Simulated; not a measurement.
Pd (P6_3/mmc, No. 194): a calculation's starting geometry; the starting structure was generated, so it need not be a known form of this composition.

```yaml
crystal:
  lattice:
    - [2.83465, 0.00000, 0.00000]
    - [-1.41733, 2.45488, 0.00000]
    - [0.00000, 0.00000, 9.41110]
  atoms:
    - { symbol: Pd, position: [0.00000, 0.00000, 0.00000] }
    - { symbol: Pd, position: [0.00000, 0.00000, 0.50000] }
    - { symbol: Pd, position: [0.33333, 0.66667, 0.25000] }
    - { symbol: Pd, position: [0.66667, 0.33333, 0.75000] }
```

**What will a map of the projected electrostatic potential along [001] show? Computed as the sum of neutral-atom potentials (tabulated electron scattering factors, B = 0.5 Å²) projected along the beam and smoothed by 0.25 Å; brighter is more positive. The display is stretched by a gamma of 0.7; percentages refer to the linear signal.**

The columns repeat on a hexagonal net with a repeat of 2.83 Å (plane group p6mm). The brightest columns hold 2 Pd per repeat; in falling brightness follow 1 Pd (about 50 %). Brightness is counted from the darkest point of the image. The shortest distance between visible columns is 1.64 Å in projection. Along the beam the structure repeats every 9.41 Å (by the cell; the image doesn't show it).

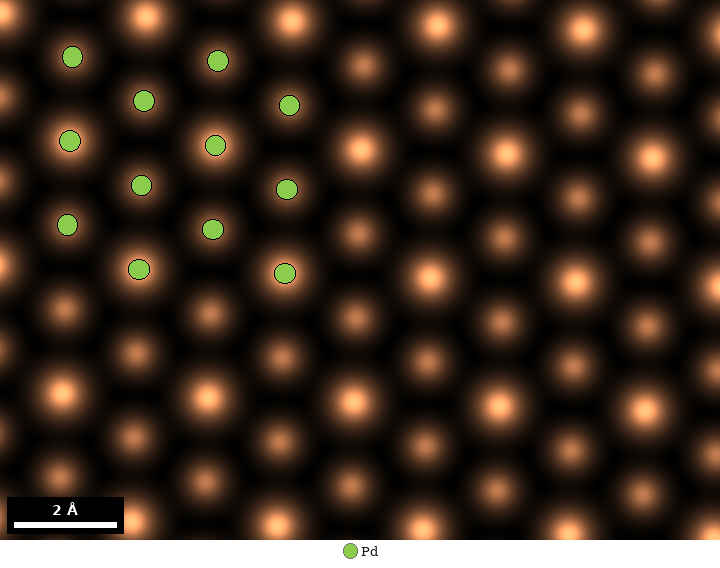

The simulated image, with the columns of the model marked in one corner.

Run time: the calculation behind this (4 atoms in its input) took 9.9 s of wall time on 2 threads of Intel Xeon 6975P-C (Granite Rapids). The host was shared, so the time is rough. The program was a development build.
